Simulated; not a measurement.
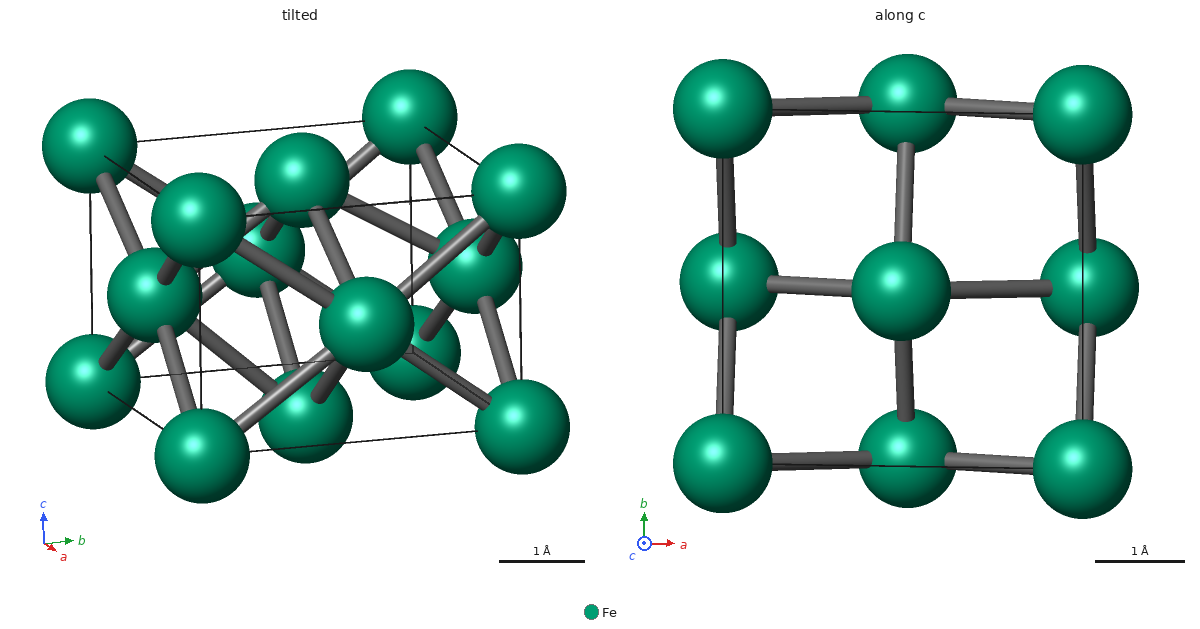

Structure drawing (ball-and-stick), viewed slightly off an axis and along the c axis. Thin lines show the unit cell, with boundary atoms drawn in all their periodic places. Cell: a = 4.07 Å, b = 4.01 Å, c = 2.84 Å, α = 89.36°, β = 92.62°, γ = 90.95°.

Shown is a known structure type with the cell strained and the atoms shaken on purpose, as it stood before any relaxation. The program was used for an electronic-structure calculation on it.

> In words:

The element is iron. No point symmetry survives, so the space group is P1. It is a distorted form of a body-centred cubic structure, space group Im-3m (No. 229) within 0.45 Å: body-centred cubic (W type). The cell holds four atoms.

Electronic-structure method: DFT, PAW plane waves, PBE, spin-orbit. Parameters: a kinetic-energy cutoff of 420 eV, k-points on a 5×5×6 grid, Fermi-Dirac smearing of 0.1 eV, spinor wavefunctions.

> Which atoms carry magnetic moments in this run, and how do they order?

The state reached is ferromagnetic. Sizes: Fe 2.1 to 2.2 μB; net moment 8.4 μB in the run's cell of 4 atoms.

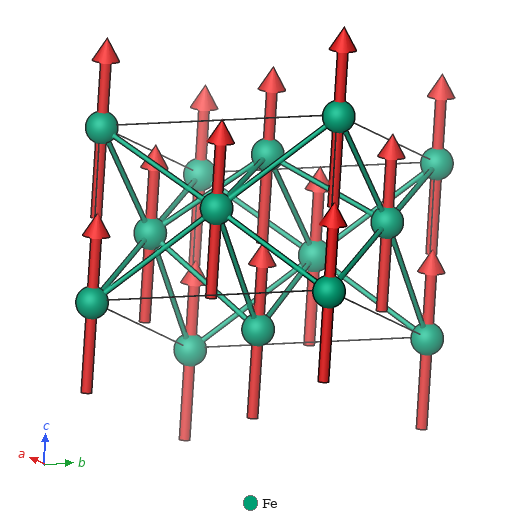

Site moments above 0.25 μB as arrows, small induced ones on non-metal atoms left out (red along the largest or up, blue against, purple across). The run's cell of 4 atoms is drawn, so axes and origin can differ from the first picture.

> What does the calculation say: metal or gapped?

No gap: in this calculation bands cross the Fermi level.

> Are forces and stress small enough to call this relaxed?

No. The largest force is 1.88 eV/Å, on Fe. The pressure is -1.5 GPa, so the cell would contract. The stress isn't hydrostatic: its largest component is 3.7 GPa in size.

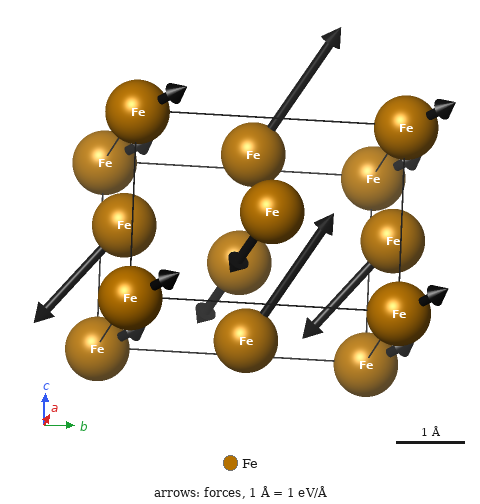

The forces as arrows. The run's cell of 4 atoms is drawn, so axes and origin can differ from the first picture.

Cost: the run behind this (4 atoms in its input) took 4.8 min of wall time on 2 threads (processor not recorded). The program was a development build.
